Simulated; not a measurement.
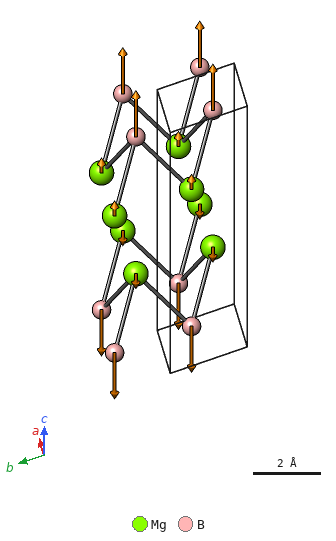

A relaxation of solid MgB (a generated structure, set up in P-3m1) (coarse preliminary run). The starting structure is drawn; orange arrows show the displacements (the part carried along by the change of the cell is left out), 3 times their true length.

The picture is a ball-and-stick view of the cell of the calculation, repeated 2 × 2 × 1 with one cell outlined, seen from a free direction.

Theory: DFT PBE, scalar-relativistic, plane waves, PAW.

Input file:
```yaml
crystal:
  lattice:
    - [2.94049392, 0.0, 0.0]
    - [-1.47024696, 2.54654243, 0.0]
    - [0.0, 0.0, 8.12919884]
  atoms:
    - { symbol: Mg, position: [0.33333333, 0.66666667, 0.6685959] }
    - { symbol: Mg, position: [0.66666667, 0.33333333, 0.3314041] }
    - { symbol: B, position: [0.66666667, 0.33333333, 0.900527] }
    - { symbol: B, position: [0.33333333, 0.66666667, 0.099473] }
basis:
  ecutwfc: 420
kpoints:
  mp_grid: { grid: [6, 6, 2] }
hamiltonian:
  xc: pbe
scf:
  occupations: { method: gaussian, width: 0.1 }
  lower_state_search: "off"
output:
  forces: true
  stress: true
  eigenvalues: true
relax:
  adjacent_minimum: "off"
  f_tol: 0.04
  max_steps: 70
  cell: { stress_tol: 0.4 }
```

Run as
```bash
dft run input.yaml --threads 1 --pin off --max-ram 2560MiB --backend cpu --events-out ev --progress --plain --runs-dir out
```

Q: Atoms of which element are displaced furthest, and by how much?

A: Boron: up to 0.53 Å, against 0.18 Å for magnesium.

Q: What did the optimiser do to the structure, and how much energy did it gain?

A: The largest moves relative to the cell, 0.53 Å, are those of B3 and B4. B4 goes along −c. By element the largest moves are B 0.53 Å, Mg 0.18 Å. The drawn cell changes as follows: a = b 2.940 → 3.048 Å (+3.6 %), c 8.129 → 6.873 Å (−15.5 %); the volume changes by −9.2 %. Some distances before and after: Mg1–B4 3.503 → 2.258 Å, B3–B4 2.345 → 1.787 Å, Mg1–B3 2.537 → 2.623 Å. New near contacts form, among them: B3–B4 (2.34 → 1.79 Å), Mg1–B4 (3.50 → 2.26 Å), Mg2–B3 (3.50 → 2.26 Å). The space group stays P-3m1 (No. 164). Over 7 accepted moves (9 points after the start) the energy falls by 936 meV per atom. The largest force component goes from 2.6 to 0.0046 eV/Å. The pressure goes from −8.52 to 0.06 GPa. The line search rejected the trial step at point 4 of the run, counted from 0. The SCF was repeated once at an unchanged geometry on a basis and grid sized afresh for the cell, which shifted the energy by 0.1 meV per atom at most.

Limits of the set-up: the k-point mesh may be coarse for a cell with partly filled bands.

The PBE cell relaxation behind this (4 atoms in its input) took 14 s of wall time on one thread of Intel Xeon at 2.7 GHz, with a peak memory of 0.33 GiB. The host was shared, and the program was a development build.
